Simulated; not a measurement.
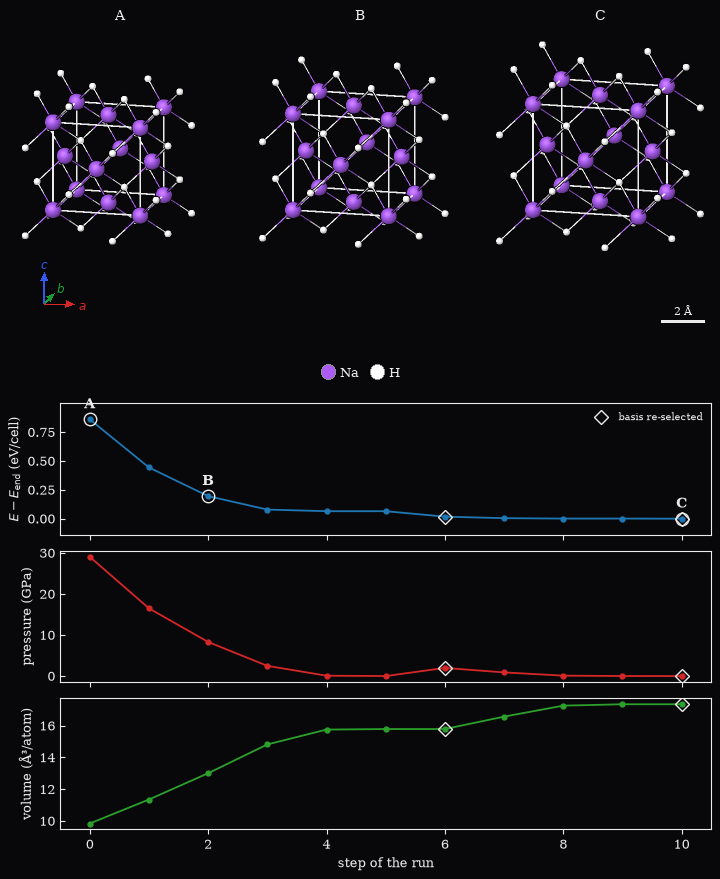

Frames of a relaxation of a crystal of NaH (built on the zincblende type), marked on the history of the run. A ball-and-stick model of the conventional cell (4 times the calculation's cell), seen slightly off an axis. Lengths and directions refer to the drawn axes.

All numbers below come from DFT, PBEsol, plane waves, PAW.

The input:
```yaml
crystal:
  lattice:
    - [0.0, 2.1427777891, 2.1427777891]
    - [2.1427777891, 0.0, 2.1427777891]
    - [2.1427777891, 2.1427777891, 0.0]
  atoms:
    - { symbol: Na, position: [0.0, 0.0, 0.0] }
    - { symbol: H, position: [0.25, 0.25, 0.25] }
kpoints:
  mp_grid: { grid: [8, 8, 8] }
hamiltonian:
  xc: pbesol
scf:
  occupations: { method: fermi_dirac, width: 0.03 }
relax:
  f_tol: 0.01
  cell: {}
  max_steps: 120
```

Launched with:
```bash
dft run input.yaml --threads 2 --pin off --max-ram 20275MiB --backend cpu --events-out ev --progress --plain --runs-dir out
```

Question: What happens along the run?

Answer: Over 8 accepted moves (10 points after the start) the energy falls by 0.861 eV per cell of the calculation. All forces vanish by symmetry, so only the cell relaxes. The pressure goes from 29.06 to −0.01 GPa. The SCF was repeated twice at an unchanged geometry on a basis and grid sized afresh for the cell, which shifted the energy by 47.2 meV per cell of the calculation at most. The atoms keep their places relative to the cell (all moves are under 0.005 Å). The volume changes by +76.3 %, with a = b = c 4.286 → 5.177 Å (+20.8 %). Some distances before and after: Na1–Na1 3.030 → 3.661 Å, Na1–H2 1.856 → 2.242 Å. The space group stays F-43m (No. 216). Energy changes below include the shifts from bases selected anew. From step 0 to 2: volume +32.2 %, energy −0.665 eV per cell of the calculation. From step 2 to 10: volume +33.4 %, energy −0.196 eV per cell of the calculation.

| step | E − E(0), meV/atom | pressure, GPa | volume, Å³/atom | note |
| --- | --- | --- | --- | --- |
| 0 | 0.00 | 29.06 | 9.839 |  |
| 1 | -208.56 | 16.50 | 11.349 |  |
| 2 | -332.66 | 8.31 | 13.006 |  |
| 3 | -390.96 | 2.49 | 14.817 |  |
| 4 | -398.00 | 0.08 | 15.753 |  |
| 5 | -398.00 | 0.00 | 15.787 |  |
| 6 | -421.60 | 1.98 | 15.787 | same geometry, new basis |
| 7 | -428.20 | 0.88 | 16.569 |  |
| 8 | -429.92 | 0.10 | 17.261 |  |
| 9 | -429.90 | 0.01 | 17.348 |  |
| 10 | -430.52 | -0.01 | 17.348 | same geometry, new basis |

Time and hardware: the PBEsol relaxation behind this (2 atoms in its input) took 3.9 s of wall time on 2 threads of AMD EPYC 7R13 (Zen 3), with a peak memory of 0.48 GiB. The host was shared with other jobs. The program was a development build.
